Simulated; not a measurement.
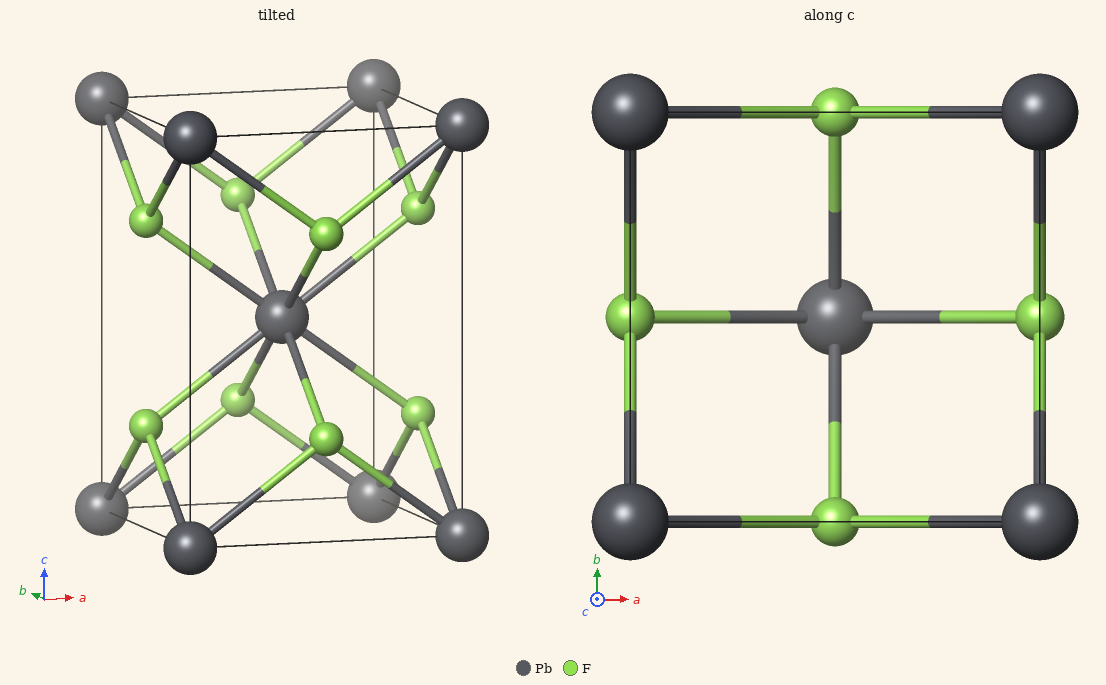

A ball-and-stick rendering, viewed slightly off an axis and along the c axis. The wireframe shows the conventional unit cell.

PbF₂, space group I4/mmm (No. 139), a = 4.187 Å, b = 4.187 Å, c = 6.071 Å, α = 90.00°, β = 90.00°, γ = 90.00°. The initial geometry was a structure type filled with these elements by a generator (whether the compound takes this form wasn't checked). The cell was then strained or its atoms displaced on purpose. The program was used for an electronic-structure calculation on it.

This one geometry was computed with an electronic-structure code (DFT, plane waves, PAW) at three levels of theory: HSE06, r2SCAN and PBE. It was relaxed with r2SCAN and then strained.

Which level gives the highest pressure at this volume, and what does that say about its equilibrium volume?

Answer. Highest: PBE (1.0 GPa), which points to the largest equilibrium volume. Lowest, with the smallest volume: r2SCAN (-1.8 GPa). Levels within 0.5 GPa of each other can't be told apart.

How does the band gap change with the level of theory?

Answer. PBE: a gap of 4.36 eV, indirect; r2SCAN: a gap of 4.87 eV, indirect; HSE06: a gap of 5.68 eV, indirect.

Collect the results in a table.

Answer.
| level | cutoff (eV) | k-mesh of the run's cell | gap (eV) | pressure (GPa) |
| --- | --- | --- | --- | --- |
| HSE06 | 420 | 6×6×6 | 5.68 | -0.7 |
| r2SCAN | 500 | 8×8×8 | 4.87 | -1.8 |
| PBE | 420 | 8×8×8 | 4.36 | 1.0 |

Gaps are taken on the k-mesh, the band path or extra points of each run.

Wall times with 3 atoms in the input: PBE single point, 1.2 s; r2SCAN single point, 3 s; HSE06 single point, 46 s. They ran on 4 threads of Arm Neoverse V1. Launch command: `dft run input.yaml --threads 4 --pin off --max-ram 3686MiB --backend cpu --events-out ev --progress --plain --runs-dir out`. The times give a sense of scale, and aren't a controlled comparison. The hosts were shared, and the program was a development build.
